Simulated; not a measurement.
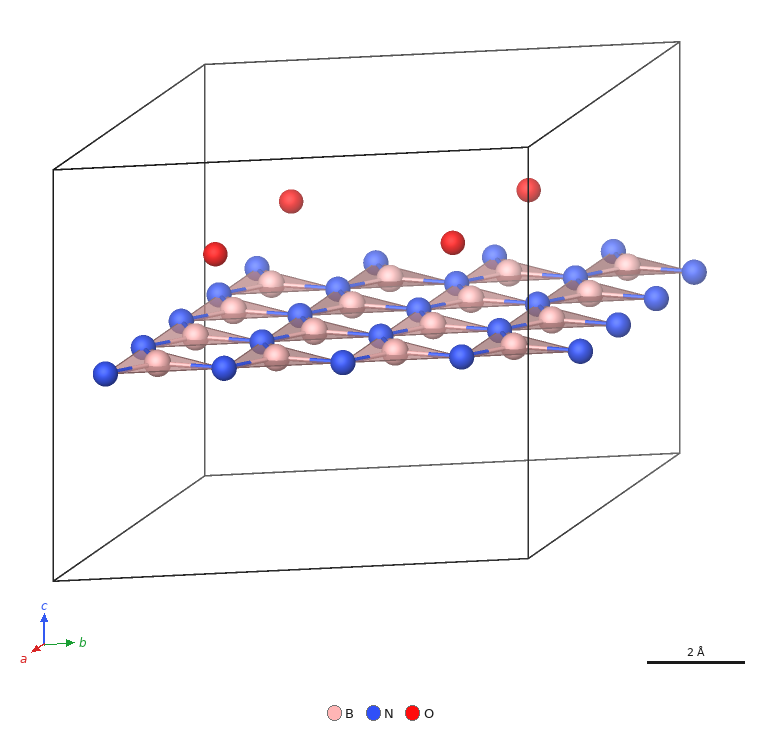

*The starting structure (polyhedral view of the 2 × 2 repeat of the cell, with the vacuum cut short, seen slightly off an axis; polyhedra are completed across the faces of the cell).*

# Run report: B4N4O, geometry relaxation (part 1 of 3)

System: B4N4O (slab, 9 atoms in the cell).
Method: DFT PBE+D3(BJ), scalar-relativistic, plane waves, PAW, PAW set soft_1, spin-polarised.

The input holds or restrains some coordinates. Figures and captions count atoms from 1; the log counts them from 0 in places.

Input file:
```yaml
crystal:
  lattice:
    - [5.0163563794, 1.0e-10, 0.0]
    - [-2.5081781898, 4.344292059, 0.0]
    - [0.0, 0.0, 15.5]
  atoms:
    - { symbol: B, position: [0.1666666667, 0.3333333333, 0.2580645161] }
    - { symbol: B, position: [0.1666666667, 0.8333333333, 0.2580645161] }
    - { symbol: B, position: [0.6666666667, 0.3333333333, 0.2580645161] }
    - { symbol: B, position: [0.6666666667, 0.8333333333, 0.2580645161] }
    - { symbol: "N", position: [0.3333333333, 0.1666666667, 0.2580645161] }
    - { symbol: "N", position: [0.3333333333, 0.6666666667, 0.2580645161] }
    - { symbol: "N", position: [0.8333333333, 0.1666666667, 0.2580645161] }
    - { symbol: "N", position: [0.8333333333, 0.6666666667, 0.2580645161] }
    - { symbol: O, position: [0.1666666667, 0.4166666667, 0.3700959528], spin: 2.0 }
basis:
  ecutwfc: 420
kpoints:
  mp_grid: { grid: [6, 6, 1] }
hamiltonian:
  xc: pbe
  pseudopotentials: { kind: paw, paw: { folder: soft_1 } }
  dispersion: d3bj
scf:
  occupations: { method: gaussian, width: 0.05 }
output:
  forces: true
  eigenvalues: true
  populations: true
magnetization:
  spin_polarized: true
relax:
  adjacent_minimum: "off"
  f_tol: 0.025
  max_steps: 16
  constraints: [{ sites: [0, 1, 2, 3, 4, 5, 6, 7] }, { sites: [8], fix: xy }]
efield:
  axis: 3
  dipole_correction: true
  ramp_width: 0.04
```

Command:
```bash
dft run input.yaml --threads 1 --pin off --max-ram 3072MiB --backend cpu --events-out ev --progress --plain --runs-dir out
```

Output:
```
Engine: dft, x86_64-unknown-linux-gnu
Pseudopotentials: kind: paw
Pseudopotential: B, paw, valence charge 3, recommended cutoff 420 eV (normal), [file]
Pseudopotential: N, paw, valence charge 5, recommended cutoff 420 eV (normal), [file]
Pseudopotential: O, paw, valence charge 6, recommended cutoff 420 eV (normal), [file]
Functional definition: PBE
  parameter kappa = 0.804
  parameter beta = 0.06672455060314922
  exchange = pbe_x(kappa = kappa, mu = beta*pi^2/3)
  correlation = pbe_c(beta = beta)
Crystal: 9 atoms, lattice volume = 337.784 Å³
Basis set: ecut = 420 eV, 6645 PW (Γ), exchange–correlation on 72×72×216 points (8 copies of the dense FFT grid, shifted against one another)
Bands: 29, of which v1, the nominal top of the filled ones, is band 19 counted from 1 (18 counted from 0)
Symmetry: 1 space group operations
k-points: 20 of 36 (time reversal used)
Non-local potential: B, projectors of the file, l = 0: 2, l = 1: 2, l = 2: 1
Non-local potential: N, projectors of the file, l = 0: 2, l = 1: 2, l = 2: 1
Non-local potential: O, projectors of the file, l = 0: 2, l = 1: 2, l = 2: 1
PAW form: soft (Blöchl's): semilocal exchange-correlation on the pseudo side does not see the compensation charge
PAW one-centre angular grid: B, 110 points (default); XC on 64 Gauss nodes
PAW one-centre angular grid: N, 110 points (default); XC on 64 Gauss nodes
PAW one-centre angular grid: O, 110 points (default); XC on 64 Gauss nodes
Initial density: superposition of atomic densities (neutral atoms: chi_scale 0, normalization atom)
Starting moments: Σ|m| = 2 μB on 1 of 9 sites
Initial wavefunctions: pseudopotential atomic-orbital guess
Functional: x = pbe(κ = 0.804, μ = 0.2195149727645171), c = pbe(β = 0.06672455060314922)
SCF iter   1: F=—  HF=-2739.224453 eV  |F-HF|=—  |Δ(HF+E_count)|=         —  Δρ=4.25e-2 (↑4.02e-2 ↓4.25e-2)  dr2=2.24e1  dr2_m=3.72e-1  M=2.000 μB ∫|m|=2.081 μB  β_m=0.30  ethr=3.10e-3  p=0.000 e·Å  D=4.92e-7 V/Å  ΔV_dip=-0.00 eV  dr2_dipole=2.48e-2  V_vac-E_F(+/−)=8.61/8.61 eV  ⟨swp⟩=8.8  Hψ=7063  notcnv=0  defer=2
efield: sawtooth ramp at fractional position 0.7941 (placed from the atoms, in the widest stretch of the axis that holds none; the zero of the levels goes with the place), width 0.0400; the density the first Hamiltonian is built on has a dipole p = 0.000 e·Å; the dipole correction subtracts the counter field D = 4.92e-7 V/Å, which shifts the + side's vacuum level by -0.00 eV against the − side's; the planar-averaged density in the ramp window peaks in size at 2.6e-6 e/Å³
preconditioner: auto → Resta (q_TF=auto, 1.896 Å⁻¹)  ε∞=1.6  [insulator: Δε(μ)=0.490 eV  Ē_g=16.318 eV  σ=0.050 eV  W_gap=1.00  n_scr=50 (ndim 8)  ℏωp=12.5 eV  f_vac=0.688  D(μ)=0.00/eV (n_scr^D=0)  ε∞_Penn≈1.6  vacuum switching on, ρ_ref=1.9e-2 e/Å³]
spin=Collinear: Resta preconditioning applied to the charge; magnetization (m = ρ↑ − ρ↓) channel mixes plain (no charge-response kernel on spin).
SCF iter   2: F=—  HF=-2733.624397 eV  |F-HF|=—  |Δ(HF+E_count)|=    5.60e0  Δρ=2.73e-2 (↑1.87e-2 ↓2.73e-2)  dr2=4.88e0  dr2_m=4.24e-1  M=1.999 μB ∫|m|=2.049 μB  β_m=0.30  ethr=3.10e-3  p=0.057 e·Å  D=3.06e-2 V/Å  ΔV_dip=-0.47 eV  dr2_dipole=2.06e-1  V_vac-E_F(+/−)=7.88/8.36 eV  ⟨swp⟩=4.0  Hψ=3284  notcnv=0  defer=177  κ⁻¹=1.0e0(r=1)
SCF iter   3: F=—  HF=-2732.773124 eV  |F-HF|=—  |Δ(HF+E_count)|=   8.51e-1  Δρ=1.51e-2 (↑1.28e-2 ↓1.51e-2)  dr2=1.99e0  dr2_m=1.11e-1  M=2.000 μB ∫|m|=2.066 μB  β_m=0.30  ethr=3.10e-3  p=-0.138 e·Å  D=-7.38e-2 V/Å  ΔV_dip=1.14 eV  dr2_dipole=1.80e-2  V_vac-E_F(+/−)=7.21/6.07 eV  ⟨swp⟩=3.2  Hψ=2576  notcnv=0  defer=170  κ⁻¹=2.0e-1(r=2)
SCF iter   4: F=—  HF=-2732.392859 eV  |F-HF|=—  |Δ(HF+E_count)|=   3.80e-1  Δρ=1.11e-2 (↑7.43e-3 ↓1.11e-2)  dr2=3.92e-1  dr2_m=1.09e-1  M=2.000 μB ∫|m|=2.060 μB  β_m=0.30  ethr=3.10e-3  p=-0.134 e·Å  D=-7.19e-2 V/Å  ΔV_dip=1.11 eV  dr2_dipole=6.64e-3  V_vac-E_F(+/−)=6.92/5.80 eV  ⟨swp⟩=4.2  Hψ=2412  notcnv=0  defer=129  κ⁻¹=1.0e-2(r=3)
SCF iter   5: F=—  HF=-2732.344241 eV  |F-HF|=—  |Δ(HF+E_count)|=   4.86e-2  Δρ=4.49e-3 (↑4.49e-3 ↓4.32e-3)  dr2=1.69e-2  dr2_m=5.28e-2  M=2.000 μB ∫|m|=2.064 μB  β_m=1.00  ethr=1.03e-3  p=-0.200 e·Å  D=-1.07e-1 V/Å  ΔV_dip=1.66 eV  dr2_dipole=1.29e-4  V_vac-E_F(+/−)=6.69/5.03 eV  ⟨swp⟩=4.2  Hψ=2503  notcnv=0  defer=122  κ⁻¹=3.4e-4(r=4)
SCF iter   6: F=—  HF=-2732.383502 eV  |F-HF|=—  |Δ(HF+E_count)|=   3.93e-2  Δρ=2.81e-3 (↑9.28e-4 ↓2.81e-3)  dr2=2.11e-2  dr2_m=7.39e-3  M=2.000 μB ∫|m|=2.077 μB  β_m=0.30  ethr=4.45e-5  p=-0.200 e·Å  D=-1.07e-1 V/Å  ΔV_dip=1.66 eV  dr2_dipole=1.35e-3  V_vac-E_F(+/−)=6.79/5.13 eV  ⟨swp⟩=2.0  Hψ=2154  notcnv=0  defer=122  κ⁻¹=1.3e-4(r=5)
SCF iter   7: F=—  HF=-2732.386536 eV  |F-HF|=—  |Δ(HF+E_count)|=   3.03e-3  Δρ=1.38e-3 (↑7.60e-4 ↓1.38e-3)  dr2=2.04e-3  dr2_m=2.73e-3  M=2.000 μB ∫|m|=2.078 μB  β_m=1.00  ethr=4.45e-5  p=-0.215 e·Å  D=-1.15e-1 V/Å  ΔV_dip=1.78 eV  dr2_dipole=7.98e-6  V_vac-E_F(+/−)=6.81/5.03 eV  ⟨swp⟩=2.1  Hψ=1514  notcnv=0  defer=122  κ⁻¹=7.3e-5(r=6)
SCF iter   8: F=—  HF=-2732.389494 eV  |F-HF|=—  |Δ(HF+E_count)|=   2.96e-3  Δρ=1.17e-3 (↑2.09e-4 ↓1.17e-3)  dr2=3.80e-3  dr2_m=8.69e-4  M=2.000 μB ∫|m|=2.081 μB  β_m=0.30  ethr=5.36e-6  p=-0.213 e·Å  D=-1.14e-1 V/Å  ΔV_dip=1.77 eV  dr2_dipole=2.04e-4  V_vac-E_F(+/−)=6.84/5.08 eV  ⟨swp⟩=2.0  Hψ=1888  notcnv=0  defer=122  κ⁻¹=1.4e-5(r=7)
SCF iter   9: F=—  HF=-2732.391236 eV  |F-HF|=—  |Δ(HF+E_count)|=   1.74e-3  Δρ=9.45e-4 (↑1.35e-4 ↓9.45e-4)  dr2=2.77e-3  dr2_m=6.38e-4  M=2.000 μB ∫|m|=2.081 μB  β_m=1.20  ethr=5.36e-6  p=-0.213 e·Å  D=-1.14e-1 V/Å  ΔV_dip=1.77 eV  dr2_dipole=1.81e-4  V_vac-E_F(+/−)=6.84/5.07 eV  ⟨swp⟩=1.5  Hψ=1065  notcnv=0  defer=122
Mixer restart at iter 9: flushing history
spin-set hold released at iteration 9 (site moments contracting): the magnetisation degrees of freedom join the quasi-Newton model from the next iteration; the mixer history was flushed
SCF iter  10: F=—  HF=-2732.391842 eV  |F-HF|=—  |Δ(HF+E_count)|=   6.05e-4  Δρ=6.33e-4 (↑3.23e-4 ↓6.33e-4)  dr2=1.05e-3  dr2_m=1.41e-4  M=2.000 μB ∫|m|=2.083 μB  β_m=1.20  ethr=5.36e-6  p=-0.219 e·Å  D=-1.17e-1 V/Å  ΔV_dip=1.81 eV  dr2_dipole=2.26e-5  V_vac-E_F(+/−)=6.85/5.03 eV  ⟨swp⟩=2.0  Hψ=1741  notcnv=0  defer=122  κ⁻¹=1.0e0(r=1)
density mixer auto → broyden: gapped, with many states about μ (density of states about μ 0.58 of a free-electron gas's, 50 screened modes)
SCF iter  11: F=—  HF=-2732.392351 eV  |F-HF|=—  |Δ(HF+E_count)|=   5.09e-4  Δρ=5.02e-4 (↑3.02e-4 ↓5.02e-4)  dr2=6.61e-4  dr2_m=3.28e-5  M=2.000 μB ∫|m|=2.082 μB  β_m=1.20  ethr=2.75e-6  p=-0.217 e·Å  D=-1.16e-1 V/Å  ΔV_dip=1.80 eV  dr2_dipole=2.97e-7  V_vac-E_F(+/−)=6.85/5.04 eV  ⟨swp⟩=1.6  Hψ=1182  notcnv=0  defer=122  κ⁻¹=1.3e-2(r=2)
SCF iter  12: F=—  HF=-2732.393101 eV  |F-HF|=—  |Δ(HF+E_count)|=   7.50e-4  Δρ=2.96e-4 (↑2.44e-4 ↓2.96e-4)  dr2=3.56e-4  dr2_m=6.49e-6  M=2.000 μB ∫|m|=2.082 μB  β_m=1.20  ethr=1.74e-6  p=-0.217 e·Å  D=-1.16e-1 V/Å  ΔV_dip=1.80 eV  dr2_dipole=5.72e-6  V_vac-E_F(+/−)=6.85/5.05 eV  ⟨swp⟩=2.0  Hψ=1459  notcnv=0  defer=122  κ⁻¹=7.7e-3(r=3)
SCF iter  13: F=—  HF=-2732.393354 eV  |F-HF|=—  |Δ(HF+E_count)|=   2.53e-4  Δρ=1.33e-4 (↑8.73e-5 ↓1.33e-4)  dr2=8.85e-5  dr2_m=2.57e-5  M=2.000 μB ∫|m|=2.082 μB  β_m=1.20  ethr=9.37e-7  p=-0.218 e·Å  D=-1.17e-1 V/Å  ΔV_dip=1.81 eV  dr2_dipole=7.72e-6  V_vac-E_F(+/−)=6.85/5.04 eV  ⟨swp⟩=2.0  Hψ=1750  notcnv=0  defer=122  κ⁻¹=5.0e-3(r=4)
SCF iter  14: F=-2732.393378 eV  HF=-2732.393377 eV  |F-HF|=9.04e-7  |Δ(HF+E_count)|=   2.23e-5  Δρ=3.41e-5 (↑1.08e-5 ↓3.41e-5)  dr2=2.14e-6  dr2_m=9.52e-7  M=2.000 μB ∫|m|=2.082 μB  ethr=4.11e-8  p=-0.217 e·Å  D=-1.16e-1 V/Å  ΔV_dip=1.80 eV  dr2_dipole=9.19e-8  V_vac-E_F(+/−)=6.85/5.05 eV  ⟨swp⟩=17.8  Hψ=8837  notcnv=0
SCF 1 converged in 14 iterations: F = -2732.393378 eV  dr2 = 2.14e-6
  greatest PAW one-centre occupation: 0.894 electrons in one spin orbital (limit 2), on the O atom at site 8 (counted from 0), in its partial waves of l = 0
relax step   1: F+E_penalty+E_count = -2732.39337752 eV  Δ(F+E_penalty+E_count) = +0.000e0 eV  max|allowed force component| = 7.091e-1 eV/Å  Δτ_max = 0.0000 Å  (14 SCF iters, dr2 threshold 1.56e-5 eV, accepted)
Initial density: handed on by an earlier stage of this run
Starting moments: Σ|m| = 2 μB on 1 of 9 sites; this step starts from the density that it was given
Initial wavefunctions: those handed on with the density
iter 1 solved again at ethr=1.52e-5 eV; its pass at ethr=3.10e-3 eV (dr2=5.79e-3 eV) is discarded
SCF iter   1: F=—  HF=-2732.409350 eV  |F-HF|=—  |Δ(HF+E_count)|=         —  Δρ=2.18e-3 (↑4.42e-4 ↓2.18e-3)  dr2=5.67e-3  dr2_m=4.41e-3  M=2.000 μB ∫|m|=2.085 μB  β_m=1.20  ethr=1.52e-5  p=-0.217 e·Å  D=-1.16e-1 V/Å  ΔV_dip=1.80 eV  dr2_dipole=7.03e-5  V_vac-E_F(+/−)=6.82/5.02 eV  ⟨swp⟩=1.9  Hψ=3609  notcnv=0  defer=138
efield: sawtooth ramp at fractional position 0.7941 (handed on by an earlier solve), width 0.0400; the density the first Hamiltonian is built on has a dipole p = -0.217 e·Å; the dipole correction subtracts the counter field D = -1.16e-1 V/Å, which shifts the + side's vacuum level by +1.80 eV against the − side's; the planar-averaged density in the ramp window peaks in size at 3.5e-6 e/Å³
preconditioner: auto → Resta (q_TF=auto, 1.896 Å⁻¹)  ε∞=1.8  [insulator: Δε(μ)=0.458 eV  Ē_g=14.057 eV  σ=0.050 eV  W_gap=1.00  n_scr=50 (ndim 8)  ℏωp=12.5 eV  f_vac=0.715  D(μ)=0.00/eV (n_scr^D=0)  ε∞_Penn≈1.8  vacuum switching on, ρ_ref=1.4e-2 e/Å³]
spin=Collinear: Resta preconditioning applied to the charge; magnetization (m = ρ↑ − ρ↓) channel mixes plain (no charge-response kernel on spin).
SCF iter   2: F=—  HF=-2732.412550 eV  |F-HF|=—  |Δ(HF+E_count)|=   3.20e-3  Δρ=7.36e-4 (↑7.36e-4 ↓6.24e-4)  dr2=1.45e-3  dr2_m=1.38e-4  M=2.000 μB ∫|m|=2.082 μB  β_m=1.20  ethr=1.49e-5  p=-0.214 e·Å  D=-1.15e-1 V/Å  ΔV_dip=1.78 eV  dr2_dipole=2.77e-5  V_vac-E_F(+/−)=6.84/5.06 eV  ⟨swp⟩=2.0  Hψ=1761  notcnv=0  defer=138  κ⁻¹=1.0e0(r=1)
density mixer auto → broyden: gapped, with many states about μ (density of states about μ 0.56 of a free-electron gas's, 50 screened modes)
SCF iter   3: F=—  HF=-2732.412609 eV  |F-HF|=—  |Δ(HF+E_count)|=   5.90e-5  Δρ=4.61e-4 (↑4.46e-4 ↓4.61e-4)  dr2=6.77e-4  dr2_m=1.08e-5  M=2.000 μB ∫|m|=2.082 μB  β_m=1.20  ethr=3.83e-6  p=-0.216 e·Å  D=-1.16e-1 V/Å  ΔV_dip=1.79 eV  dr2_dipole=1.16e-5  V_vac-E_F(+/−)=6.85/5.06 eV  ⟨swp⟩=1.0  Hψ=1022  notcnv=0  defer=138  κ⁻¹=2.9e-2(r=2)
SCF iter   4: F=—  HF=-2732.412677 eV  |F-HF|=—  |Δ(HF+E_count)|=   6.79e-5  Δρ=2.22e-4 (↑1.86e-4 ↓2.22e-4)  dr2=2.46e-4  dr2_m=1.60e-5  M=2.000 μB ∫|m|=2.083 μB  β_m=1.20  ethr=1.78e-6  p=-0.219 e·Å  D=-1.17e-1 V/Å  ΔV_dip=1.82 eV  dr2_dipole=1.38e-5  V_vac-E_F(+/−)=6.86/5.04 eV  ⟨swp⟩=2.0  Hψ=1682  notcnv=0  defer=138  κ⁻¹=1.6e-2(r=3)
SCF iter   5: F=—  HF=-2732.412682 eV  |F-HF|=—  |Δ(HF+E_count)|=   5.42e-6  Δρ=1.16e-4 (↑1.13e-4 ↓1.16e-4)  dr2=5.39e-5  dr2_m=2.75e-7  M=2.000 μB ∫|m|=2.082 μB  β_m=1.20  ethr=6.48e-7  p=-0.218 e·Å  D=-1.17e-1 V/Å  ΔV_dip=1.81 eV  dr2_dipole=1.17e-6  V_vac-E_F(+/−)=6.86/5.05 eV  ⟨swp⟩=1.6  Hψ=1098  notcnv=0  defer=138  κ⁻¹=3.3e-3(r=4)
SCF iter   6: F=-2732.412701 eV  HF=-2732.412703 eV  |F-HF|=2.07e-6  |Δ(HF+E_count)|=   2.05e-5  Δρ=5.55e-5 (↑4.68e-5 ↓5.55e-5)  dr2=1.57e-5  dr2_m=4.50e-7  M=2.000 μB ∫|m|=2.083 μB  ethr=8.27e-8  p=-0.217 e·Å  D=-1.16e-1 V/Å  ΔV_dip=1.81 eV  dr2_dipole=3.09e-7  V_vac-E_F(+/−)=6.86/5.05 eV  ⟨swp⟩=12.1  Hψ=5941  notcnv=0
SCF 2 converged in 6 iterations: F = -2732.412701 eV  dr2 = 1.57e-5
relax step   2: F+E_penalty+E_count = -2732.41270065 eV  Δ(F+E_penalty+E_count) = -1.932e-2 eV  max|allowed force component| = 6.046e-1 eV/Å  Δτ_max = 0.0294 Å  (6 SCF iters, dr2 threshold 3.14e-5 eV, accepted)
iter 1 solved again at ethr=4.63e-4 eV; its pass at ethr=3.10e-3 eV (dr2=1.76e-1 eV) is discarded
```

Time and hardware: the PBE+D3(BJ) relaxation behind this (9 atoms in its input) took 2.7 min (wall time) on one thread of Intel Xeon Platinum 8259CL (Skylake/Cascade Lake), with a peak memory of 0.72 GiB. The host was shared, and the program was a development build.
